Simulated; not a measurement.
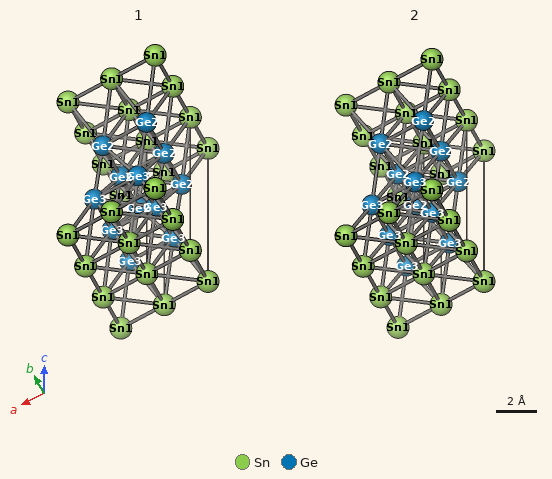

Two geometries of crystalline SnGe$_{2}$ (a generated structure, set up in P-3m1) (coarse preliminary run), drawn at one scale. One is the start of a relaxation, the other its converged end. A ball-and-stick model of the cell of the calculation, repeated 2 × 3 × 1 with one cell outlined, seen from a free direction.

All numbers below come from DFT PBE, scalar-relativistic, plane waves, PAW. Settings: plane-wave cutoff 420 eV; k-point mesh 6 × 6 × 2; occupations gaussian; smearing width 0.1 eV; no spin polarisation; cell and atoms relaxed; force threshold 0.04 eV/Å; at most 70 steps.

Q: Which geometry has the lower energy?

A: Structure 1 is the relaxed one. After 5 accepted moves (7 points after the start) the energy has fallen by 88.4 meV per atom. Largest force component: 0.62 eV/Å at the start, 0.0071 eV/Å at the end. Pressure: 2.18 GPa at the start and −0.19 GPa at the end. The line search rejected the trial step at point 2 of the run, counted from 0. At 1 point the geometry stayed and the basis and grid were re-selected for the new cell (energy shift of 0.2 meV per atom at most each time). The largest moves relative to the cell, 0.27 Å, are those of Ge2 and Ge3. Ge3 goes along +c. Sn stays in place. The volume changes by +5.0 %, with a = b 3.155 → 3.202 Å (+1.5 %), c 7.729 → 7.876 Å (+1.9 %). Near-neighbour distances that change, for instance: Ge2–Ge3 3.155 → 2.793 Å, Sn1–Ge2 3.155 → 3.432 Å, Sn1–Sn1 3.155 → 3.202 Å, Ge2–Ge2 3.155 → 3.202 Å. The space group stays P-3m1 (No. 164).

Limits of the set-up: the k-point mesh may be coarse for a cell with partly filled bands.

The PBE cell relaxation behind this (3 atoms in its input) took 10 s (wall time) on one thread of Intel Xeon Platinum 8488C (Sapphire Rapids), with a peak memory of 0.41 GiB. Command: `dft run input.yaml --threads 1 --pin off --max-ram 2560MiB --backend cpu --events-out ev --progress --plain --runs-dir out`. The host was shared, and the program was a development build.
